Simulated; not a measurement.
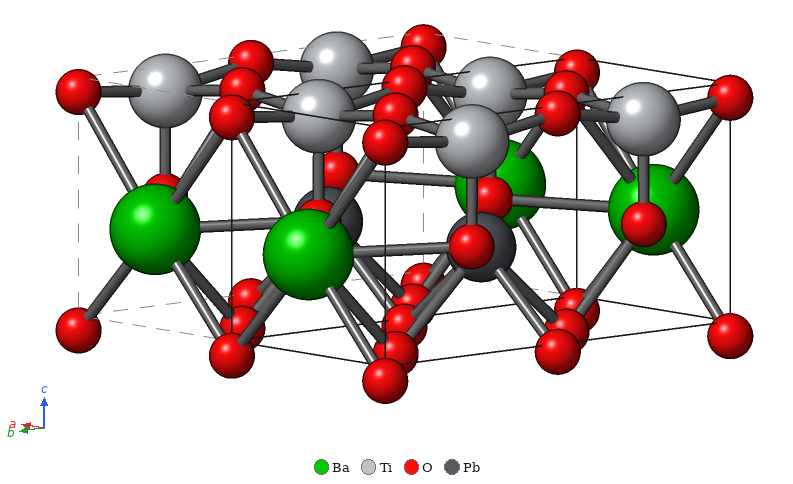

A ball-and-stick rendering, viewed from a general direction. The solid frame is a single simulation cell within a 2×1×1 block.

The input file of the run:
```yaml
crystal:
  lattice:
    - [3.9233088112, 0.0, 0.0]
    - [0.0, 7.8358333912, 0.0]
    - [0.0, 0.0, 4.0931237834]
  atoms:
    - { symbol: Ba, position: [0.5, 0.0, 0.4158241606] }
    - { symbol: Ti, position: [0.0, 0.7481960356, 0.8955075194] }
    - { symbol: O, position: [0.5, 0.7475906345, 0.9518135596] }
    - { symbol: O, position: [0.0, 0.0, 0.9383834927] }
    - { symbol: O, position: [0.0, 0.7494200106, 0.4554836694] }
    - { symbol: Pb, position: [0.5, 0.5, 0.3532868914] }
    - { symbol: Ti, position: [0.0, 0.2518039644, 0.8955075194] }
    - { symbol: O, position: [0.5, 0.2524093655, 0.9518135596] }
    - { symbol: O, position: [0.0, 0.5, 0.9669019784] }
    - { symbol: O, position: [0.0, 0.2505799894, 0.4554836694] }
kpoints:
  mp_grid: { grid: [6, 4, 6] }
hamiltonian:
  xc: pbesol
scf:
  occupations: { method: fixed }
phonons:
  method: dfpt
  dielectric: true
  qpoints: [[0, 0, 0]]
  rigid_motions: translations
```

All computed values are from the program, DFT, PBEsol, plane waves, PAW. Settings: E_cut = 420 eV, the zone sampled with 6×4×6 points, no spin polarisation.

Question: Classify it as metallic or gapped, with the value.

Answer: A semiconductor at this level, with a gap of 2.02 eV, indirect; the smallest direct gap is 2.16 eV.

Question: State the electronic part of the dielectric constant.

Answer: ε∞ averages 6.6.

The structure comes from a structure type filled with these elements by a generator (whether the compound takes this form wasn't checked). Earlier steps of the study may have refined or changed the cell and positions. A calculation with the program used it as input.

Run time: the PBEsol phonon run behind this took 63 s of wall time on one NVIDIA H100 GPU, with 2 threads of AMD EPYC 7R13 (Zen 3). The host was shared, so the time is rough. The program was a development build.
